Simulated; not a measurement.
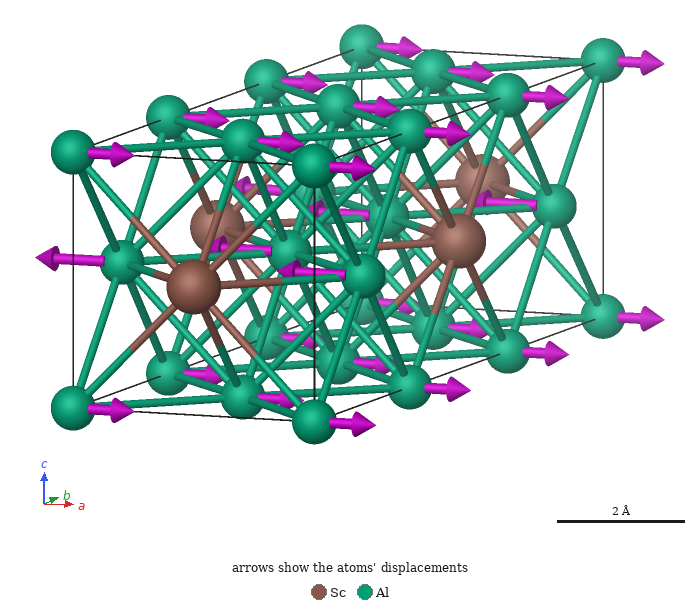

Phonons of solid ScAl5 (a generated structure), space group Cmmm (No. 65), at the zone centre. The optical levels lie at 169, 179, 184, 190, 192, 214, 220, 224, 231, 266, 280, 283, 290, 313, 317 cm⁻¹. One mode is drawn. The purple arrows are the displacements of the atoms (eigenvector over the root of the mass), of arbitrary overall length and sign. A ball-and-stick model of the conventional cell (2 times the calculation's cell), seen slightly off an axis. Lengths and directions refer to the drawn axes.

Level of theory: DFT PBE, scalar-relativistic, plane waves, PAW. Settings: plane-wave cutoff 420 eV; k-point mesh 10 × 10 × 10; occupations fermi dirac; smearing width 0.15 eV; no spin polarisation.

The frequencies depend somewhat on the k-mesh and the smearing.

Q: To which level does it belong?

A: The level at 214 cm⁻¹. This is the B₃u mode, optical level 6 of 15, counted from below, infrared-active by symmetry. The Sc atoms hardly move; the Al (4j) sublattice moves against the Al (2a) and Al (4i) sublattices, along a. In this calculation the crystal has no gap, so free carriers would screen its infrared response.

Timing: the PBE phonon run behind this needed 11 min on one thread of AMD EPYC (Zen 3), with a peak memory of 1.6 GiB. Launch command: `dft run input.yaml --threads 1 --pin off --max-ram 2560MiB --backend cpu --events-out ev --progress --plain --runs-dir out`. The host was shared with other jobs. The program was a development build.
